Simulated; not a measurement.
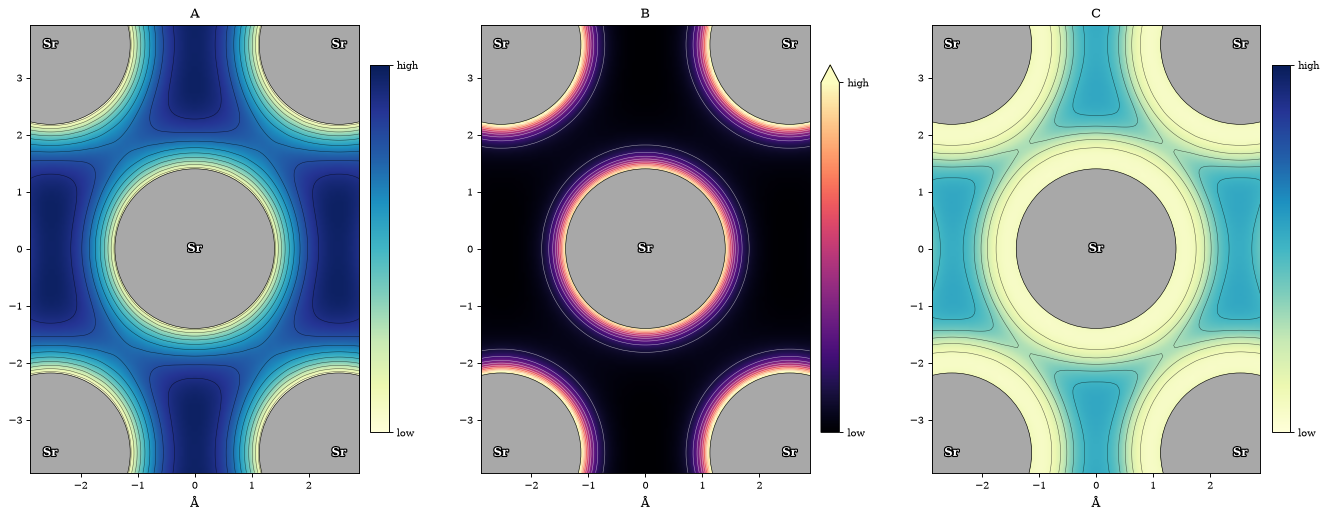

Sr: 3 fields on the (101) plane of the conventional cell, with unlabelled colour scales. Grey discs cover the atomic cores.

Space group Im-3m; set up as Sr, bcc; a generated structure, not necessarily the stable one; changed on purpose from its base cell (volume × 1.12).

The calculation used DFT, RPBE, plane waves (420 eV) with PAW, scalar-relativistic.

Question: Which field does each panel show? The fields are: electron localisation function, electrostatic potential energy of an electron and valence pseudo-density.

Answer: Panel A: electrostatic potential energy of an electron (low next to the atoms, rising into the space between them). Panel B: valence pseudo-density. Panel C: electron localisation function. From the grid: Sr–Sr (4.38 Å): ρ at the midpoint is about 0.04 e/Å³; the ELF is about 0.30 at the midpoint; no localised pair shows between them.

Cost: the RPBE equation of state behind this needed 1.5 s (wall time) on 2 threads (processor not recorded). The program was a development build.
